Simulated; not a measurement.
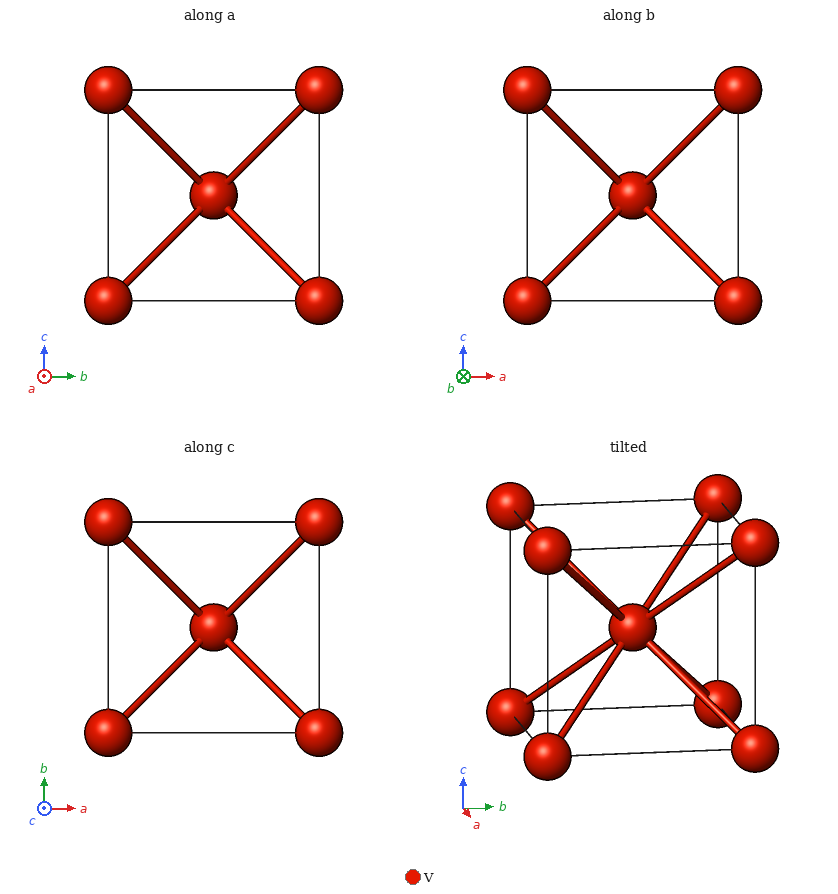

Structure drawing (ball-and-stick), viewed along the a axis, along the b axis, along the c axis and slightly off an axis. Thin lines show the conventional unit cell, with boundary atoms drawn in all their periodic places.

Lattice parameters: a = 2.9969 Å, b = 2.9969 Å, c = 2.9969 Å, α = 90.000°, β = 90.000°, γ = 90.000°.

> From the views, write a CIF with its space group and independent sites.

```cif
data_structure
_symmetry_space_group_name_H-M 'I m -3 m'
_symmetry_Int_Tables_number 229
_cell_length_a 2.9969
_cell_length_b 2.9969
_cell_length_c 2.9969
_cell_angle_alpha 90.000
_cell_angle_beta 90.000
_cell_angle_gamma 90.000
_cell_volume 26.92
loop_
_atom_site_label
_atom_site_type_symbol
_atom_site_symmetry_multiplicity
_atom_site_Wyckoff_symbol
_atom_site_fract_x
_atom_site_fract_y
_atom_site_fract_z
_atom_site_occupancy
V1 V 2 a 0.0000 0.0000 0.0000 1
```

The structure comes from the standard structure of this element. The cell was then set to another volume. It was run through an electronic-structure code as a DFT input.

Run time: a run of the PBE single point with spin-orbit coupling behind this needed 26 s of wall time on 4 threads (processor not recorded). The program was a development build.
